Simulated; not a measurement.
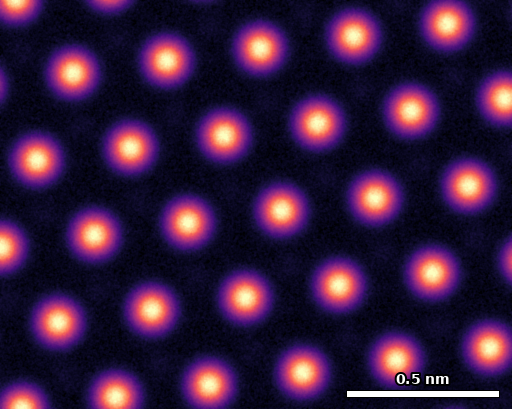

Dark-field STEM-like image of FePbO$_{3}$ (R3, No. 146). The image is simulated as a sum over atoms of Z^1.7, blurred by a 0.89 Å probe (no channelling). The probe carries 15 % of its weight in a tail 2.5 times as wide. The display is stretched by a gamma of 0.65; percentages refer to the linear signal. Shot noise was added. Atomic positions: coordinates from a relaxation with DFT, PAW plane waves, lda+U; the starting structure was generated, so it need not be a known form of this composition.

```cif
data_structure
_symmetry_space_group_name_H-M 'R3:H'
_symmetry_Int_Tables_number 146
_cell_length_a 5.4230
_cell_length_b 5.4230
_cell_length_c 13.9681
_cell_angle_alpha 90.000
_cell_angle_beta 90.000
_cell_angle_gamma 120.000
_cell_volume 355.76
loop_
_atom_site_label
_atom_site_type_symbol
_atom_site_symmetry_multiplicity
_atom_site_Wyckoff_symbol
_atom_site_fract_x
_atom_site_fract_y
_atom_site_fract_z
_atom_site_occupancy
Pb1 Pb 3 a 0.66667 0.33333 0.31734 1
Pb2 Pb 3 a 0.33333 0.66667 0.17351 1
Fe1 Fe 3 a 0.00000 0.00000 0.22038 1
Fe2 Fe 3 a 0.66667 0.33333 0.05428 1
O1 O 9 b 0.11480 0.35036 0.28965 1
O2 O 9 b 0.32756 0.28791 0.12711 1
```

Q: Which beam direction gives this image, [101], [211], [001] or [210]? (Directions equivalent by symmetry count as one.)

A: [001]. The projected cells are 1.78 × 4.49 Å, 98° for [101]; 4.75 × 4.75 Å, 110° for [211]; 3.13 × 3.13 Å, 120° for [001]; 2.71 × 4.66 Å, 90° for [210], and the image repeats as the [001] one does.

Time and hardware: the run behind this (10 atoms in its input) took 10 min on 2 threads of Arm Neoverse V2, with a peak memory of 0.85 GiB. Launch command: `dft run input.yaml --threads 2 --pin off --max-ram 4096MiB --backend cpu --events-out ev --progress --plain --runs-dir out`. The host was shared, so the time is rough. The program was a development build.
